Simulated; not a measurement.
## Al48N47 (charge +1): single-point calculation (part 2 of 2)

Continued. System: Al48N47 (defect cell, 95 atoms in the cell, total charge +1). Method: DFT, HSE06, PAW, plane waves; cutoff 420 eV, 1×1×1 k-mesh, Fermi–Dirac smearing of 0.01 eV.

## Output, continued
```
--- Forces (eV/Å), atoms counted from 1 ---
  atom   1  Al    -0.00410250    -0.00248545     0.00399817
  atom   2  Al    -0.00232290    -0.00050338     0.01086455
  atom   3  Al     0.00123198    -0.01003975     0.00041869
  atom   4  Al     0.00089739    -0.00884906     0.01086271
  atom   5  Al     0.00074916     0.00116010    -0.00178651
  atom   6  Al     0.00040265    -0.00094414     0.01144082
  atom   7  Al    -0.00942870    -0.01605799    -0.00667042
  atom   8  Al    -0.00900147    -0.01279601     0.01651259
  atom   9  Al    -0.01256661    -0.00262307    -0.00620201
  atom  10  Al    -0.00958237    -0.00390094     0.01640553
  atom  11  Al     0.00030812     0.00668657    -0.00175963
  atom  12  Al     0.00018559     0.00428797     0.01306813
  atom  13  Al     0.00435604    -0.00291723     0.00312537
  atom  14  Al     0.00337144    -0.00164348     0.01006316
  atom  15  Al     0.00962054    -0.01519586    -0.00595505
  atom  16  Al     0.00949005    -0.01251844     0.01508761
  atom  17  Al     0.00458641     0.00376803    -0.20458030
  atom  18  Al     0.00118363     0.00117148     0.01913839
  atom  19  Al    -0.00474817     0.01483517    -0.00496540
  atom  20  Al    -0.00404518     0.01473424     0.01501623
  atom  21  Al     0.01147787    -0.00281449    -0.00537018
  atom  22  Al     0.00930201    -0.00364942     0.01817655
  atom  23  Al     0.00457100     0.01624514    -0.00698861
  atom  24  Al     0.00384274     0.01408659     0.01798098
  atom  25  Al     0.00054809    -0.00627318     0.00302874
  atom  26  Al    -0.00043199    -0.00476018     0.00393946
  atom  27  Al    -0.00871997    -0.02078562     0.00598453
  atom  28  Al    -0.00239855    -0.00470194     0.00258267
  atom  29  Al    -0.01018335    -0.00657212     0.00323400
  atom  30  Al    -0.00297870    -0.00084637     0.00062429
  atom  31  Al     0.00287647     0.01393179     0.00784224
  atom  32  Al    -0.00082032     0.00646141     0.00084551
  atom  33  Al     0.00987194    -0.02017670     0.00527494
  atom  34  Al     0.00199982    -0.00611050     0.00278688
  atom  35  Al    -0.00053167    -0.20287461     0.06586541
  atom  36  Al    -0.00063598    -0.01162839    -0.01450112
  atom  37  Al    -0.17220990     0.10691752     0.06724229
  atom  38  Al    -0.01067123     0.01059685    -0.01340565
  atom  39  Al    -0.01076214     0.01542666     0.00679181
  atom  40  Al    -0.00408385     0.00236255     0.00336863
  atom  41  Al     0.01031629    -0.00715450     0.00246177
  atom  42  Al     0.00239986    -0.00055796     0.00180080
  atom  43  Al     0.16980974     0.10684723     0.06308810
  atom  44  Al     0.00971139     0.01159592    -0.01192377
  atom  45  Al    -0.00149859     0.00959235     0.00560651
  atom  46  Al     0.00013975     0.00204528     0.00278534
  atom  47  Al     0.01229739     0.01691855     0.00618432
  atom  48  Al     0.00135167     0.00163990     0.00269331
  atom  49  N      0.00032445     0.00616548    -0.00003374
  atom  50  N      0.00020361     0.00692910    -0.00691467
  atom  51  N      0.00201766     0.00920470     0.00150568
  atom  52  N      0.00319241     0.00844537    -0.01014083
  atom  53  N      0.00697222     0.00617925     0.00560171
  atom  54  N      0.00536752     0.00613853    -0.01261819
  atom  55  N      0.00067136    -0.00898326     0.00350743
  atom  56  N     -0.00108789    -0.00574620    -0.01540037
  atom  57  N     -0.00170827     0.00999560     0.00265888
  atom  58  N     -0.00315036     0.00932995    -0.01159739
  atom  59  N     -0.00103844     0.05669728     0.03246275
  atom  60  N      0.00124507     0.02465188    -0.05378436
  atom  61  N      0.04652637    -0.02956177     0.03196340
  atom  62  N      0.01984782    -0.01246996    -0.05196225
  atom  63  N      0.00445727    -0.00323764     0.00175040
  atom  64  N      0.00500506    -0.00476547    -0.01144104
  atom  65  N     -0.00764966     0.00698968     0.00375314
  atom  66  N     -0.00654544     0.00573496    -0.01293310
  atom  67  N     -0.04881962    -0.03184073     0.02978636
  atom  68  N     -0.01853659    -0.01366267    -0.05170214
  atom  69  N      0.00010344    -0.00758725     0.00499273
  atom  70  N     -0.00098684    -0.00523427    -0.01375618
  atom  71  N     -0.00515833    -0.00316348     0.00208054
  atom  72  N     -0.00297065    -0.00508222    -0.01265942
  atom  73  N      0.00065494     0.00126698     0.00271183
  atom  74  N      0.00250487     0.00024187    -0.00553271
  atom  75  N     -0.00081489     0.01094762     0.00462590
  atom  76  N     -0.00074012     0.00620526    -0.00717874
  atom  77  N      0.00027629     0.00171154     0.00367867
  atom  78  N      0.00084795    -0.00025147    -0.00544758
  atom  79  N      0.04014046     0.04465043     0.00853678
  atom  80  N      0.00204324     0.00588399    -0.00739792
  atom  81  N      0.05349404     0.00495849     0.00636605
  atom  82  N      0.00449629    -0.00129436    -0.00644256
  atom  83  N     -0.00153272    -0.01207915     0.00368992
  atom  84  N      0.00117905    -0.00593725    -0.00737579
  atom  85  N     -0.00170347    -0.00657276     0.00393768
  atom  86  N     -0.00215994     0.00146831    -0.00653807
  atom  87  N     -0.04198222     0.04420495     0.00884827
  atom  88  N     -0.00220095     0.00564520    -0.00798701
  atom  89  N      0.00001548    -0.00289066    -0.00574821
  atom  90  N      0.01707400    -0.05557341     0.00604110
  atom  91  N      0.00292341    -0.00803700    -0.00839394
  atom  92  N     -0.05456219     0.01900462     0.00970795
  atom  93  N     -0.00381867    -0.00156391    -0.00883483
  atom  94  N     -0.01536636    -0.06060492     0.01068777
  atom  95  N     -0.00424356    -0.00847326    -0.00968192
  max |Σ_I F_I| component: 5.26e-4 eV/Å
--- Charged-cell corrections in eV (Makov–Payne, q = +1.000 e, ε = 8.500) ---
  F (periodic)     = -44006.710739  (uncorrected; the corrections below are reported, never added to it)
  E_corr1          = +0.238713  (monopole, q²α_M/2εL)
  F Makov-Payne    = -44006.472026  (F + E_corr1; no measured alignment; for a localised charge, not one spread in a band: unchecked)
--- Band table (eV) ---
  k-point 0: bands = ["-10.2810", "-9.8914", "-9.8214", "-9.7498", "-9.4450", "-9.4116", "-9.3394", "-9.1899", "-9.0315", "-8.9995", ... 74 levels left out ..., "1.7689", "1.8163", "1.9270", "2.0154", "2.2056", "2.2882", "2.3195", "2.3550", "2.4282", "2.4820", "2.5034", "2.5743", "2.5868", "2.6726", "2.7033", "2.8386", "2.8431", "2.9801", "2.9948", "3.0524", "3.0829", "3.2955", "3.3302", "3.3793", "3.4284", "3.4460", "3.4850", "3.5151", "3.5558",
      "3.6010", "3.6260", "3.6469", "3.6779", "3.7042", "3.7223", "3.7407", "3.7782", "3.8032", "3.8687", "3.8949", "3.9495", "3.9880", "4.0101", "4.0411", "4.1199", "4.1743", "4.2390", "4.3060", "4.3205", "4.3628", "4.3871", "4.4141", "4.4288", "4.4623", "4.4810", "4.5070", "4.5324", "4.5588", "4.5690", "4.5980", "4.6487", "4.6734", "4.6990", "4.7364", "4.7567", "4.7704", "4.7807", "4.8064", "4.8372",
      "4.8697", "4.8990", "4.9166", "4.9647", "4.9934", "5.0196", "5.0354", "5.0787", "5.1147", "5.1294", "5.1583", "5.1777", "5.2010", "5.2088", "5.2335", "5.2466", "5.2479", "5.2738", "5.2777", "5.2955", "5.3116", "5.3270", "5.3415", "5.3625", "5.3913", "5.4044", "5.4489", "5.5008", "5.5516", "5.5663", "5.5925", "5.7296", "5.7814", "5.8425", "5.9362", "6.6659", "11.3448", "11.3736", "11.3984", "12.6022",
      "12.7642", "12.8772", "12.9364", "12.9881", "13.0354", "13.1385", "13.2112", "13.2745", "13.5106", "13.5591", "13.5917", "13.6520", "13.6807", "13.7028", "13.7344", "13.7512", "13.7836", "13.8143", "13.8391", "13.8819", "13.8960", "13.9214", "13.9504", "13.9855", "14.0271", "14.0335", "14.1504", "14.1975", "14.3392", "14.3816", "14.4083", "14.5134", "14.5682", "14.7300", "14.7618", "14.8509", "14.8722", "14.9046", "14.9719", "15.0952",
      "15.1666", "15.2470", "15.5024", "15.5854", "15.6864", "15.7577", "15.8861", "15.9793", "16.0786", "16.1215", "16.1863", "16.2516", "16.2729", "16.3348", "16.3962", "16.4518", "16.4886", "16.5269", "16.6062", "16.6770", "16.6999", "16.7137", "16.7307", "16.7390", "16.7683", "16.7860", "16.8103", "16.8687", "16.9423", "17.0080", "17.1526", "17.2303", "17.3419", "17.3765", "17.4246", "17.4981", "17.5355", "17.5647", "17.6173", "17.6329",
      "17.6690", "17.6972", "17.7258", "17.7625", "17.7957", "17.8156", "17.8407", "17.8709", "17.8982", "17.9267", "18.0718"]
--- Löwdin populations: 95 sites ---
  site symbol       q [e]
     0     Al      1.8612
     1     Al      1.8614
     2     Al      1.8604
     3     Al      1.8610
     4     Al      1.8604
     5     Al      1.8612
     6     Al      1.8589
     7     Al      1.8613
     8     Al      1.8591
     9     Al      1.8612
    10     Al      1.8604
    11     Al      1.8615
    12     Al      1.8612
    13     Al      1.8614
    14     Al      1.8587
    15     Al      1.8613
    16     Al      2.0134
    17     Al      1.8754
    18     Al      1.8590
    19     Al      1.8615
    20     Al      1.8589
    21     Al      1.8614
    22     Al      1.8589
    23     Al      1.8615
    24     Al      1.8617
    25     Al      1.8609
    26     Al      1.8630
    27     Al      1.8609
    28     Al      1.8606
    29     Al      1.8605
    30     Al      1.8650
    31     Al      1.8611
    32     Al      1.8632
    33     Al      1.8609
    34     Al      2.0396
    35     Al      1.8630
    36     Al      2.0391
    37     Al      1.8633
    38     Al      1.8626
    39     Al      1.8610
    40     Al      1.8597
    41     Al      1.8604
    42     Al      2.0416
    43     Al      1.8631
    44     Al      1.8600
    45     Al      1.8606
    46     Al      1.8638
    47     Al      1.8610
    48      N      6.0586
    49      N      6.0580
    50      N      6.0589
    51      N      6.0578
    52      N      6.0601
    53      N      6.0595
    54      N      6.0592
    55      N      6.0574
    56      N      6.0589
    57      N      6.0578
    58      N      6.0519
    59      N      6.0495
    60      N      6.0516
    61      N      6.0493
    62      N      6.0588
    63      N      6.0577
    64      N      6.0603
    65      N      6.0595
    66      N      6.0517
    67      N      6.0491
    68      N      6.0600
    69      N      6.0594
    70      N      6.0588
    71      N      6.0577
    72      N      6.0569
    73      N      6.0581
    74      N      6.0584
    75      N      6.0586
    76      N      6.0582
    77      N      6.0587
    78      N      6.0527
    79      N      6.0572
    80      N      6.0516
    81      N      6.0570
    82      N      6.0575
    83      N      6.0584
    84      N      6.0566
    85      N      6.0581
    86      N      6.0527
    87      N      6.0572
    88      N      6.0578
    89      N      6.0523
    90      N      6.0571
    91      N      6.0518
    92      N      6.0570
    93      N      6.0522
    94      N      6.0571
  spilling = 0.008751 (of n_electrons = 378.000000)
```

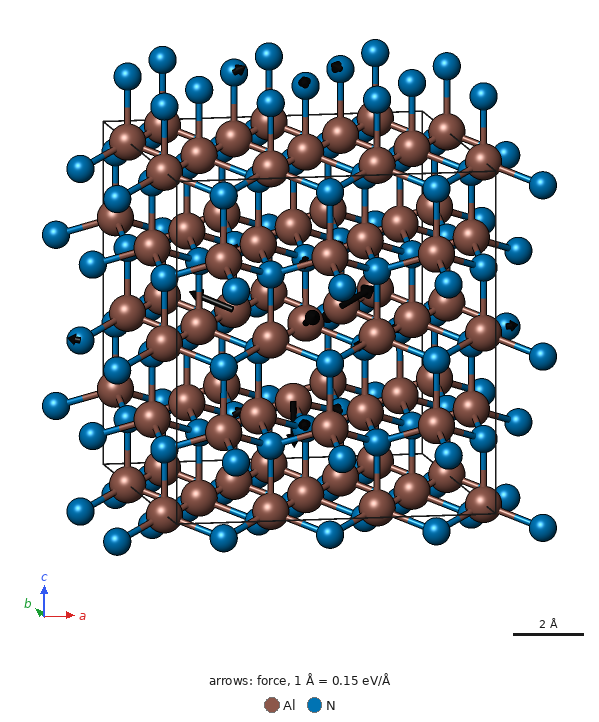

Fig. 1: Forces on the atoms as black arrows (ball-and-stick view of the cell of the calculation, seen slightly off an axis; bonded neighbours outside the cell are drawn too); the smallest are left out. The largest act on Al35, Al37, Al43 (0.21 eV/Å); Al17 (0.20 eV/Å); N59, N67 (0.07 eV/Å). Atoms are counted from 1 in the order of the input and aren't labelled in the picture. 

## Key numbers

| quantity | value |
| --- | --- |
| outcome | converged |
| electrons treated | 378 |
| free energy | −44006.7107 eV |
| Fermi energy | 9.005 eV |
| largest force (length of the vector) | 0.214 eV/Å |
| wall time | 6.1 min (CPU time 46 min) |
| peak memory | 5.1 GiB |

## Remarks

The k-point mesh may be coarse for a cell of this size, so the results may not be converged.
